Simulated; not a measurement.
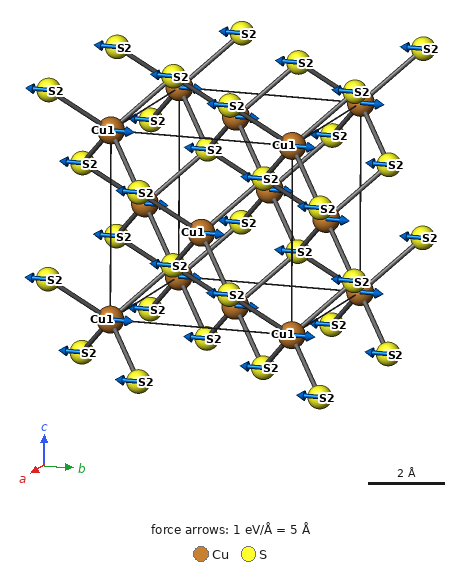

A changed version of solid CuS (built on the zincblende type), with the computed forces as blue arrows. Besides, the cell is strained by +1.0 % along [1 0 −1], −1.0 % along [1 0 1], none along the third axis (volume 0.0 %). A ball-and-stick model of the conventional cell (4 times the calculation's cell), seen slightly off an axis. Lengths and directions refer to the drawn axes.

All numbers below come from an electronic-structure code, DFT r2SCAN, scalar-relativistic, plane waves, PAW. (plane-wave cutoff 500 eV; k-point mesh 12 × 12 × 12; occupations gaussian; smearing width 0.05 eV; collinear spin)

### Describe the distortion and the response.

The atoms keep their fractional coordinates. No relaxation follows. Among the bonded contacts that change: Cu–S 2.236 → 2.221 to 2.251 Å. The space group (tolerance 0.01 Å) goes from F-43m (No. 216) to Imm2 (No. 44). The energy rises by 1.4 meV per atom. The pressure goes from 0.0 to 0.1 GPa. The principal stresses (compression positive) are 1.4 GPa along [1 0 1], 0.1 GPa along b, −1.3 GPa along [1 0 −1]. The largest forces, 0.14 eV/Å, act on Cu1 and S2; on Cu1 it points along +b. Both are metals.

Cost: of two timed runs behind this (r2SCAN single point; inputs of 2 atoms), the shorter needed 18 s of wall time and the longer 65 s, on 2 threads of Arm Neoverse V2. Launch command: `dft run input.yaml --threads 2 --pin off --max-ram 2662MiB --backend cpu --events-out ev --progress --plain --runs-dir out`. The hosts were shared with other jobs. The program was a development build.
